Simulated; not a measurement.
# AlCuCl4: what the fields show

```cif
data_structure
_symmetry_space_group_name_H-M 'P 1'
_symmetry_Int_Tables_number 1
_cell_length_a 5.0826
_cell_length_b 5.0817
_cell_length_c 11.4756
_cell_angle_alpha 89.997
_cell_angle_beta 90.004
_cell_angle_gamma 89.998
_cell_volume 296.39
loop_
_atom_site_label
_atom_site_type_symbol
_atom_site_fract_x
_atom_site_fract_y
_atom_site_fract_z
_atom_site_occupancy
Al1 Al 0.00000 0.00000 0.00000 1
Al2 Al 0.50000 0.50000 0.50000 1
Cu1 Cu 0.50001 0.49998 0.00004 1
Cu2 Cu 0.00001 0.99998 0.50004 1
Cl1 Cl 0.26124 0.73876 0.38534 1
Cl2 Cl 0.76124 0.23876 0.88534 1
Cl3 Cl 0.23876 0.23873 0.11466 1
Cl4 Cl 0.73876 0.73873 0.61466 1
Cl5 Cl 0.76127 0.76125 0.11466 1
Cl6 Cl 0.26127 0.26125 0.61466 1
Cl7 Cl 0.23874 0.76127 0.88534 1
Cl8 Cl 0.73874 0.26127 0.38534 1
```

Space group I-42m (the run itself found P1); a cell that goes back to a database of computed crystals (as listed there, or changed since), not necessarily the ambient phase; started from the WOF4-79 prototype, which need not be the ambient phase; changed on purpose from its base cell (shaken); computed without spin polarisation.

These are results of an electronic-structure code, DFT, PBEsol, plane waves, PAW, not measurements.

Core electrons are frozen (PAW), and the valence fields are smoothed inside the atomic spheres.

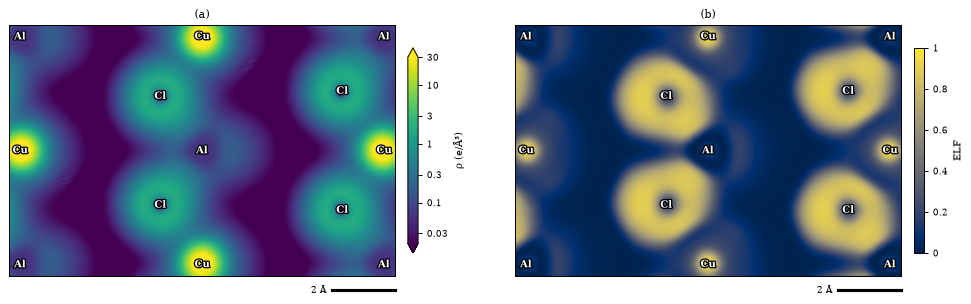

Figure 1. (a) valence pseudo-density; (b) ELF on the (110) plane of the conventional cell.

What do the fields say about this system?

Atoms in the plane: Al, Cu and Cl. Al–Cl (2.16 Å): ρ is about 0.68 e/Å³ halfway; the ELF peaks at about 0.85 in the valence shell of Cl, 1.0 Å from its nucleus, and is about 0.85 at the midpoint. Cu–Cl (2.29 Å): ρ at the midpoint is about 0.5 e/Å³; the ELF peaks at about 0.85 in the valence shell of Cl, 0.8 Å from its nucleus, and is about 0.35 at the midpoint. The density dies away to nearly zero in the voids. The features right at Cu lie inside the PAW spheres, where the map follows smoothed inner orbitals and isn't to be read closely.

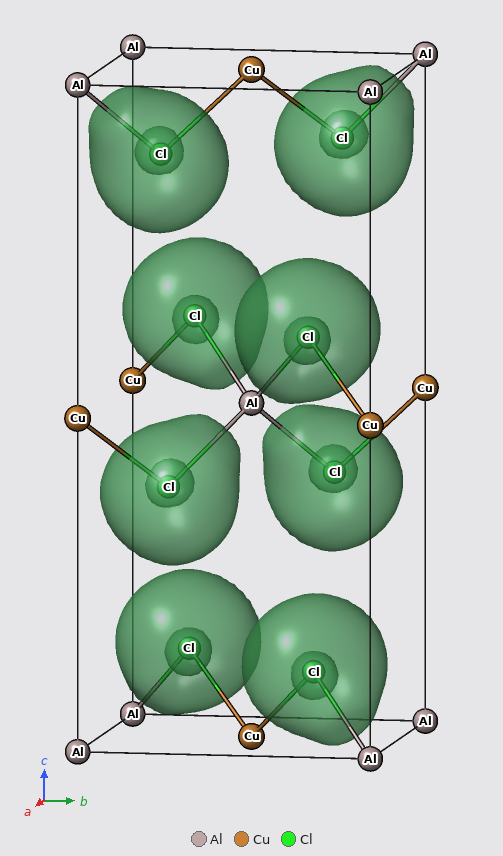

Figure 2. Isosurface of the ELF at 0.7 (green), seen slightly off an axis. Core shells and regions of very low density are left out. Sticks mark near contacts.

Describe the localisation domains.

The surface consists of eight regions on Cl in which the atom's valence shell and bonds are merged, counted in one cell of 12 atoms. Any copies at cell faces, edges or corners count once.

Metal or insulator at this level of theory?

It is gapped, with a Kohn–Sham gap of 2.7 eV at the computed k-points, an upper bound to the gap of this method.

Cost: the PBEsol relaxation behind this (6 atoms in its input) needed 4 min of wall time on 2 threads of Arm Neoverse V2, with a peak memory of 0.48 GiB. The command was `dft run input.yaml --threads 2 --pin off --max-ram 2211MiB --backend cpu --events-out ev --progress --plain --runs-dir out`. The host was shared, so the time is rough. The program was a development build.
